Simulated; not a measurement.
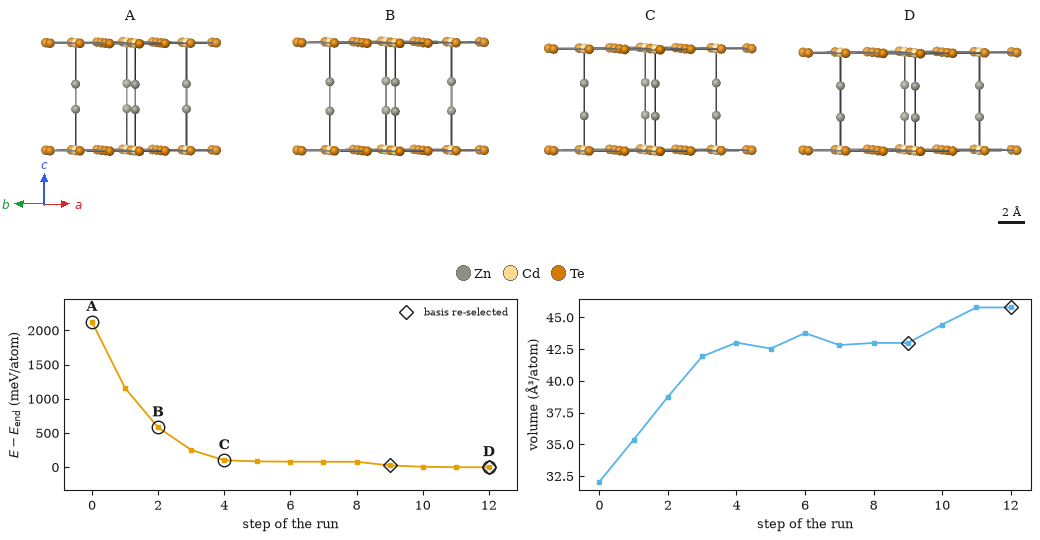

Frames of a relaxation of solid Zn$_{2}$CdTe$_{3}$ (a generated structure, set up in P6/mmm) (coarse preliminary run), marked on the history of the run. The picture is a ball-and-stick view of the cell of the calculation, seen from a free direction.

Method: DFT PBE, scalar-relativistic, plane waves, PAW. Settings: plane-wave cutoff 420 eV; k-point mesh 6 × 6 × 2; occupations gaussian; smearing width 0.1 eV; no spin polarisation; cell and atoms relaxed; force threshold 0.04 eV/Å; at most 70 steps.

Describe the path.

Answer. After 10 accepted moves (12 points after the start) the energy has fallen by 2124 meV per atom. Largest force component: 6.1 eV/Å at the start, 0.00087 eV/Å at the end. The pressure goes from 38.80 to 0.14 GPa. The SCF was repeated twice at an unchanged geometry on a basis and grid sized afresh for the cell, which shifted the energy by 53.5 meV per atom at most. The largest moves relative to the cell, 0.34 Å, are those of Zn atoms. Te and Cd stay in place. The volume changes by +42.8 %, with a = b 5.108 → 6.404 Å (+25.4 %), c 8.512 → 7.735 Å (−9.1 %). Among the contacts that change: Te–Te 2.554 → 3.202 Å, Cd–Te 2.554 → 3.202 Å, Cd–Zn 3.258 → 2.618 Å, Zn–Zn 1.996 → 2.498 Å. The space group stays P6/mmm (No. 191). The run took 2.3 min on 1 thread of Intel(R) Xeon(R) Platinum 8488C (Sapphire Rapids), with other jobs on the host, peak memory 0.67 GiB. From step 0 to 2: Zn atoms move most (0.16 Å), volume +20.9 %, energy −1543 meV per atom. From step 2 to 4: Zn atoms move most (0.19 Å), volume +11.0 %, energy −480 meV per atom. From step 4 to 12: volume +6.4 %, energy −101 meV per atom.

| step | E − E(0), meV/atom | largest force component, eV/Å | pressure, GPa | volume, Å³/atom | note |
| --- | --- | --- | --- | --- | --- |
| 0 | 0.00 | 6.1201 | 38.80 | 32.061 |  |
| 1 | -965.10 | 3.3332 | 22.66 | 35.374 |  |
| 2 | -1542.83 | 1.7819 | 12.31 | 38.757 |  |
| 3 | -1870.53 | 0.8954 | 5.51 | 41.931 |  |
| 4 | -2023.27 | 0.1058 | 1.57 | 43.022 |  |
| 5 | -2038.80 | 0.5872 | 0.41 | 42.551 |  |
| 6 | -2042.94 | 0.0293 | -0.62 | 43.775 |  |
| 7 | -2044.39 | 0.0571 | 0.11 | 42.826 |  |
| 8 | -2044.47 | 0.0081 | 0.00 | 42.997 |  |
| 9 | -2098.02 | 0.0046 | 2.06 | 42.997 | same geometry, new basis |
| 10 | -2117.59 | 0.0025 | 0.97 | 44.439 |  |
| 11 | -2123.94 | 0.0007 | 0.14 | 45.790 |  |
| 12 | -2124.31 | 0.0009 | 0.14 | 45.790 | same geometry, new basis |
